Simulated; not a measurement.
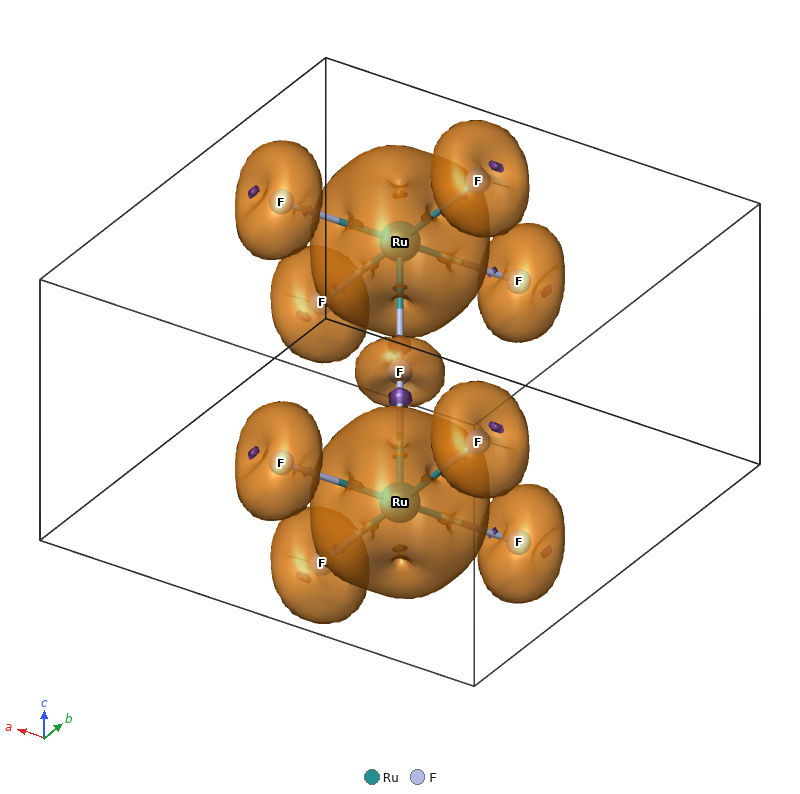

Figure. RuF5. Isosurfaces of the spin density (up minus down) at +0.04 (orange) and −0.04 e/Å³ (purple), seen at an oblique angle. Sticks mark near contacts.

Space group P4/mmm; a generated structure, not necessarily the stable one; spin-polarised.

The calculation used an electronic-structure code, DFT PBE, scalar-relativistic, plane waves, PAW.

```yaml
crystal:
  lattice:
    - [6.78421, 0.00000, 0.00000]
    - [0.00000, 6.78421, 0.00000]
    - [0.00000, 0.00000, 3.96062]
  atoms:
    - { symbol: Ru, position: [0.50000, 0.50000, 0.00000] }
    - { symbol: F, position: [0.77297, 0.50000, 0.00000] }
    - { symbol: F, position: [0.22703, 0.50000, 0.00000] }
    - { symbol: F, position: [0.50000, 0.22703, 0.00000] }
    - { symbol: F, position: [0.50000, 0.77297, 0.00000] }
    - { symbol: F, position: [0.50000, 0.50000, 0.50000] }
```

### Which atoms carry the moments, and with what signs?

The largest spin moments sit on Ru: +1.4 μB in one cell of 6 atoms, with smaller moments on other sites: F (up to +0.21 μB): parallel main moments, as the calculation's own cell holds one site of this kind. The cell of the calculation (6 atoms) carries 3.0 μB of net spin moment.

The PBE cell relaxation behind this (6 atoms in its input) took 5 min on one thread of Intel Xeon at 2.5 GHz (Skylake/Cascade Lake), with a peak memory of 0.81 GiB. The command was `dft run input.yaml --threads 1 --pin off --max-ram 2560MiB --backend cpu --events-out ev --progress --plain --runs-dir out`. The host was shared with other jobs. The program was a development build.
